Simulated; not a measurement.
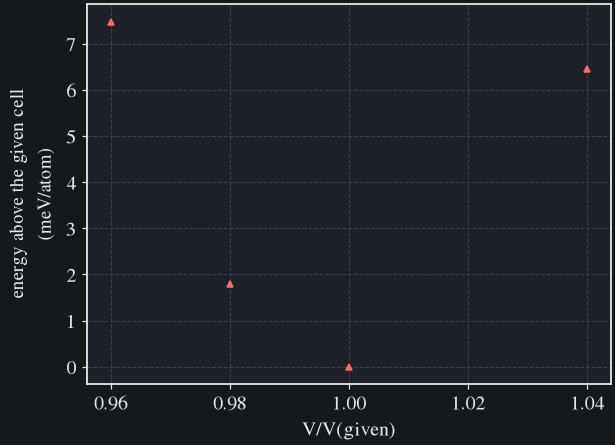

The plot gives the computed energy above the given cell against V/V(given) for TiBr₃, space group Pm-3m (No. 221) (cell built by us, not taken from a database).

Cell as given: a = 5.037 Å, b = 5.037 Å, c = 5.037 Å, α = 90.00°, β = 90.00°, γ = 90.00°; 4 atoms.

Calculation: plane-wave density functional theory, PAW datasets, Gaussian smearing 0.05 eV: equation of state, the given cell scaled in volume with shape and atoms relaxed at each volume (as far as symmetry leaves them free); third-order Birch-Murnaghan fit. Level: PBEsol, collinear spin. The state reached is ferromagnetic.

PAW set soft_2; wave cutoff 420 eV; k mesh 6×6×6.

V(given) is 31.94 Å³/atom.

The point at V/V(given) 1.02 is left out of the plot. What does the calculation give there?

| V/V(given) | energy above the given cell (meV/atom) |
| --- | --- |
| 1.02 | 1.68 |

Note: the potential is rough where the density is thin (voids or gaps).

Timing: 5 of the runs behind this (inputs of 4 atoms) took 5.2 to 15 s of wall time each (median 5.6 s), on 4 threads of Arm Neoverse N1. The hosts were shared, so the times are rough. The program was a development build.
